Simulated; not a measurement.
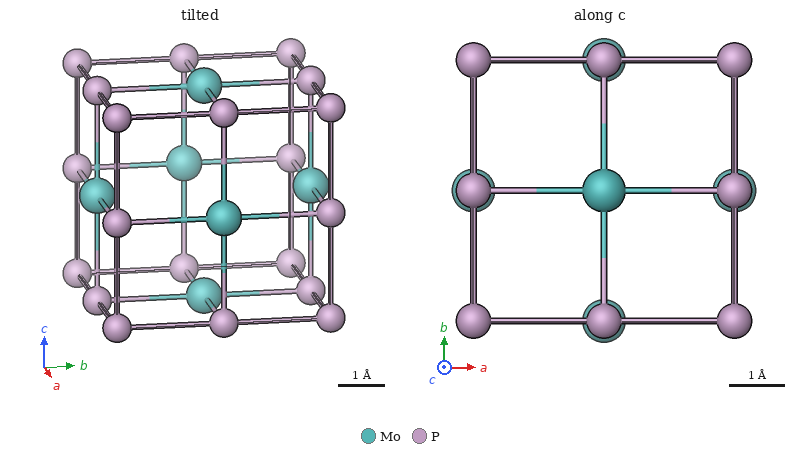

An orthographic ball-and-stick view of the structure, slightly off an axis and along the c axis. The frame is the conventional unit cell; atoms at its boundary are shown with their periodic copies. Cell: a = 4.82 Å, b = 4.82 Å, c = 4.82 Å, α = 90.00°, β = 90.00°, γ = 90.00°.

Its origin is a random cell made by a generator, so it need not be a real form of the compound. Earlier steps of the study may have refined or changed the cell and positions. A calculation with the program used it as input.

What is this?

Answer. Formula: Mo3P4. It is primitive cubic, space group Pm-3m (No. 221). It has 7 atoms to the cell (3 Mo, 4 P). Mo bonds to four P in a square planar arrangement at about 2.4 Å. P takes two kinds of site: 3d with four Mo and two P in an octahedral arrangement (about 2.4 Å to Mo, 2.4 Å to P); 1a with six P in an octahedral arrangement at about 2.4 Å. The bonds build a three-dimensional framework.

Method: DFT PBE, scalar-relativistic, plane waves, PAW; a 420 eV plane-wave basis, k-points on an 8×8×8 grid, Gaussian smearing of 0.1 eV, no spin polarisation.

Classify it as metallic or gapped, with the value.

Answer. No gap: in this calculation bands cross the Fermi level.

State the Bader charges by element.

Answer. Mo +0.73 e; P -0.77 to +0.12 e.

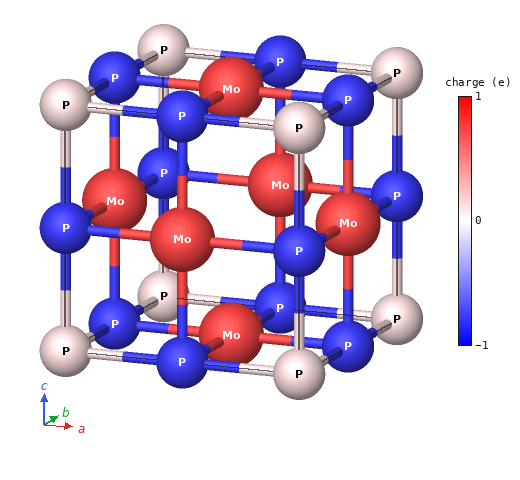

The atoms coloured by those charges. The run's cell of 7 atoms is drawn.

Can this geometry be taken as optimised?

Answer. Yes. All forces vanish to within 0.01 eV/Å. The pressure is 0.0 GPa, close to zero.

Time and hardware: the PBE single point behind this (7 atoms in its input) took 1.7 min of wall time on one thread of Arm Neoverse V1, with a peak memory of 0.51 GiB. Launch command: `dft run input.yaml --threads 1 --pin off --max-ram 2048MiB --backend cpu --events-out ev --progress --plain --runs-dir out`. The host was shared with other jobs. The program was a development build.
